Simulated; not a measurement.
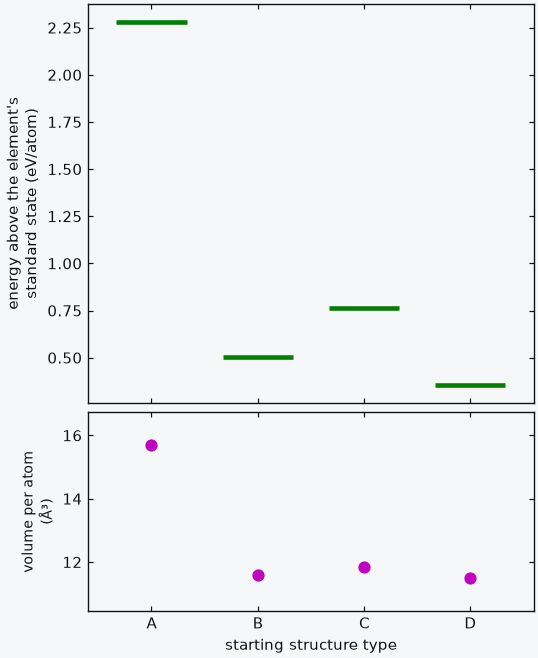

The picture above shows the energy above the element's standard state of each starting structure type, with the volume per atom below, for Cr. The labels are replaced by letters. In alphabetical order the cases are: alpha-gallium type; beta-tin type; diamond type; grey arsenic (A7).

Method: a formula put on the sites of a structure type, uncorrected energy per atom over the elements' standard states (H N O F Cl as gases), plane-wave PAW DFT, cell and atoms relaxed at 0 K and 0 GPa, spin start parallel or as listed, metals to 4 meV/atom. Level: PBEsol, no spin polarisation.

- wave cutoff: 420 eV

The names give the starting types; a cell can relax into another structure.

### Which letter stands for which starting structure type?

A: diamond type (2.280 eV/atom); B: alpha-gallium type (0.501 eV/atom); C: beta-tin type (0.765 eV/atom); D: grey arsenic (A7) (0.357 eV/atom).

Caveats: no spin polarisation, a magnetic state may lie lower.

Timing: 4 timed runs behind this (PBEsol cell relaxation) needed 31 s to 2.8 min of wall time each, on one thread (processor not recorded). The program was a development build.
